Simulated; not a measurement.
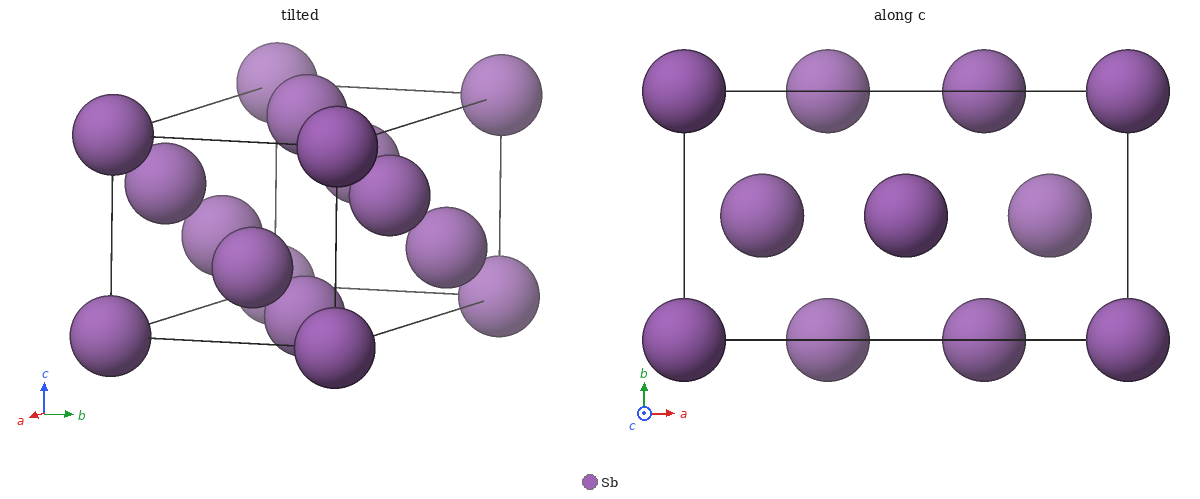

We look at a spheres-only model of the crystal slightly off an axis and along the c axis. The conventional unit cell is drawn as a box. Cell: a = 8.10 Å, b = 4.53 Å, c = 3.79 Å, α = 90.00°, β = 91.89°, γ = 90.00°.

Shown is a generated cell, made by putting these elements into a known structure type (the compound may or may not exist in this form), as it stood before any relaxation. The program was used for an electronic-structure calculation on it.

### Describe the crystal.

The element is antimony. Space group: C2/m (No. 12). Lattice: base-centred monoclinic. The cell holds six atoms. The neighbours of Sb are six Sb in a distorted octahedral arrangement at about 2.9 to 3.1 Å.

Computational set-up: DFT, PAW plane waves, HSE06, spin-orbit, E_cut = 420 eV, k-points about 0.55 Å⁻¹ apart, Fermi-Dirac smearing of 0.061 eV, no moments seeded, so the run stays non-magnetic, spinor wavefunctions.

### Metal or not?

A metal: bands cross the Fermi level.

### Is this the optimised geometry for these settings?

No. The largest force is 0.91 eV/Å, on Sb. The pressure is 17.0 GPa, so the cell would expand. The stress isn't hydrostatic: its largest component is 29.4 GPa in size.

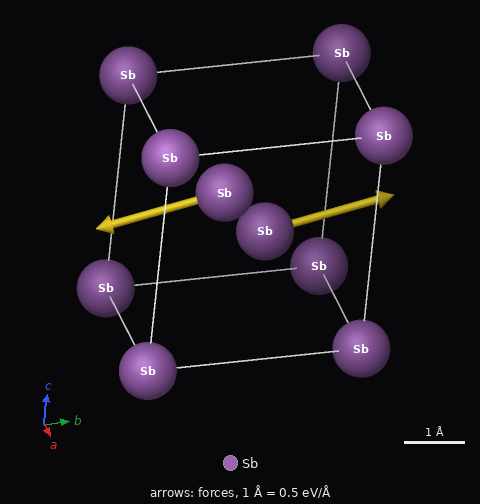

The forces as arrows. The run's cell of 3 atoms is drawn, so axes and origin can differ from the first picture.

The run behind this (3 atoms in its input) took 2 min (wall time) on 2 threads (processor not recorded). The program was a development build.
